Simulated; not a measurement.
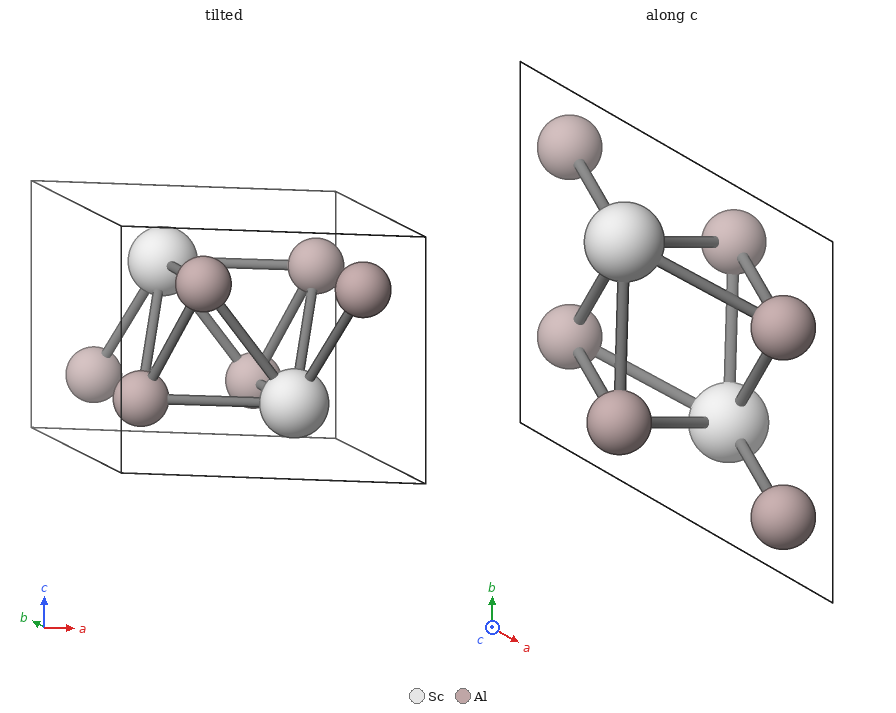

A ball-and-stick rendering, viewed slightly off an axis and along the c axis. The wireframe shows the conventional unit cell. Cell: a = 5.87 Å, b = 5.87 Å, c = 4.69 Å, α = 90.00°, β = 90.00°, γ = 120.00°.

The model was built from a structure type filled with these elements by a generator (whether the compound takes this form wasn't checked). Earlier steps of the study may have refined or changed the cell and positions. The program was used for an electronic-structure calculation on it.

Notes on the structure:

The structure is one of ScAl$_{3}$. It is primitive hexagonal, space group P6_3/mmc (No. 194). With Z = 2, the cell contains 2 Sc, 6 Al. Sc is linked to twelve Al in an anticuboctahedral arrangement at about 2.9 Å. Al is surrounded by six Al and four Sc (about 2.8 Å to Al, 2.9 Å to Sc). The bonds build a three-dimensional framework.

Run with DFT PBE, scalar-relativistic, plane waves, PAW and these settings: a kinetic-energy cutoff of 420 eV, k-grid 6×6×8, Gaussian smearing of 0.1 eV, no spin polarisation.

Does it come out as a metal, or with a gap?

No gap: in this calculation bands cross the Fermi level.

What does a Bader analysis give?

Sc +1.20 e; Al -0.40 e.

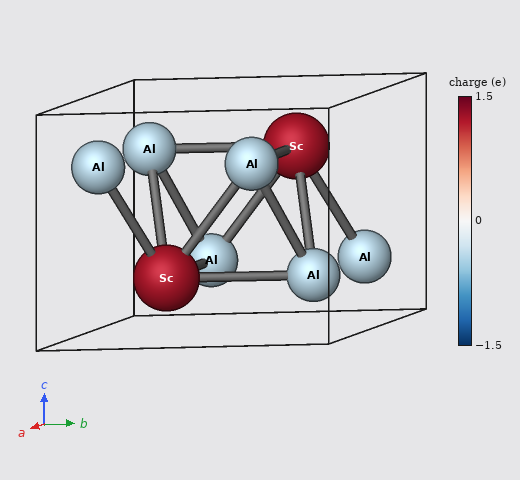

The atoms coloured by those charges. The run's cell of 8 atoms is drawn.

Is the structure relaxed at this level of theory?

Yes. All forces vanish to within 0.01 eV/Å. The pressure is 0.0 GPa, close to zero.

Cost: a run of the PBE single point behind this (8 atoms in its input) needed 3 min on one thread of Intel Xeon Platinum 8259CL (Skylake/Cascade Lake), with a peak memory of 0.69 GiB. The command was `dft run input.yaml --threads 1 --pin off --max-ram 2560MiB --backend cpu --events-out ev --progress --plain --runs-dir out`. The host was shared, so the time is rough. The program was a development build.
